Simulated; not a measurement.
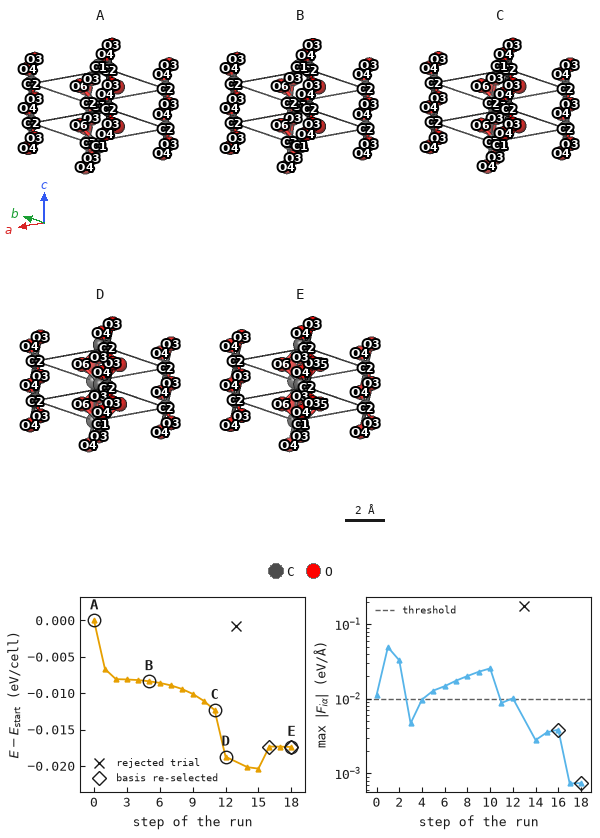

Frames of a relaxation of a crystal of CO2 (built on the MgF2-58 type type), marked on the history of the run. Style: ball-and-stick. Shown: the cell of the calculation, from a free direction.

All numbers below come from an electronic-structure code, DFT, r2SCAN+rVV10, plane waves, PAW.

Input file:
```yaml
crystal:
  lattice:
    - [5.0216680286, 0.0, 0.0]
    - [0.0, 5.0714494754, 0.0]
    - [0.0, 0.0, 2.1368881097]
  atoms:
    - { symbol: C, position: [0.5, 0.5, 0.5] }
    - { symbol: C, position: [0.0, 0.0, 0.0] }
    - { symbol: O, position: [0.8585786439, 0.1369560127, 0.5] }
    - { symbol: O, position: [0.1414213561, 0.8630439873, 0.5] }
    - { symbol: O, position: [0.3585786439, 0.3630439873, 0.0] }
    - { symbol: O, position: [0.6414213561, 0.6369560127, 0.0] }
kpoints:
  mp_grid: { grid: [6, 6, 10] }
hamiltonian:
  xc: r2scan
  dispersion: rvv10
scf:
  occupations: { method: fermi_dirac, width: 0.03 }
relax:
  f_tol: 0.01
  cell: {}
  max_steps: 120
output:
  write_density: true
  write_potential: true
  elf: true
  volumetric_format: npy
```

Launched with:
```bash
dft run input.yaml --threads 2 --pin off --max-ram 2211MiB --backend cpu --events-out ev --progress --plain --runs-dir out
```

### What happens along the run?

After 15 accepted moves (18 points after the start) the energy has fallen by 17.4 meV per cell of the calculation. The largest force component goes from 0.011 to 0.00074 eV/Å. Pressure: −1.23 GPa at the start and 0.00 GPa at the end. The line search rejected the trial step at point 13 of the run, counted from 0. The SCF was repeated twice at an unchanged geometry on a basis and grid sized afresh for the cell, which shifted the energy by 3.0 meV per cell of the calculation at most. The largest moves relative to the cell, 0.20 Å, are those of O3, O4, O5 and O6. O4 goes along [3 2 0]. C stays in place. The drawn cell changes as follows: a 5.022 → 4.592 Å (−8.6 %), b 5.071 → 5.243 Å (+3.4 %), c 2.137 → 2.135 Å (−0.1 %); the volume changes by −5.5 %. The space group stays Pnnm (No. 58). Cost: 2.3 min on 2 threads of Arm Neoverse V2, on a shared host, peak memory 0.63 GiB. Energy changes below include the shifts from bases selected anew. From step 0 to 5: O atoms move most (0.02 Å), volume −3.3 %, energy −8.4 meV per cell of the calculation. From step 5 to 11: O atoms move most (0.07 Å), volume −0.4 %, energy −4.0 meV per cell of the calculation. From step 11 to 12: O atoms move most (0.07 Å), volume −1.0 %, energy −6.4 meV per cell of the calculation. From step 12 to 18: O atoms move most (0.04 Å), volume −0.9 %, energy +1.3 meV per cell of the calculation.

```
step  E − E(0), meV/atom  largest force component, eV/Å  pressure, GPa  volume, Å³/atom                      note
   0                0.00                         0.0111          -1.23            9.070                          
   1               -1.11                         0.0493          -0.44            8.865                          
   2               -1.34                         0.0329           0.12            8.750                          
   3               -1.35                         0.0047           0.00            8.767                          
   4               -1.37                         0.0098          -0.01            8.772                          
   5               -1.39                         0.0129          -0.03            8.771                          
   6               -1.43                         0.0148          -0.03            8.769                          
   7               -1.49                         0.0175          -0.04            8.766                          
   8               -1.57                         0.0202          -0.05            8.762                          
   9               -1.68                         0.0231          -0.06            8.756                          
  10               -1.84                         0.0256          -0.07            8.746                          
  11               -2.05                         0.0088           0.04            8.736                          
  12               -3.12                         0.0102          -0.13            8.645                          
  13               -0.14                         0.1779           0.66            8.451                  rejected
  14               -3.36                         0.0028           0.00            8.582                          
  15               -3.39                         0.0035          -0.01            8.561                          
  16               -2.89                         0.0039           0.03            8.561  same geometry, new basis
  17               -2.89                         0.0007           0.00            8.569                          
  18               -2.90                         0.0007           0.00            8.569  same geometry, new basis
```
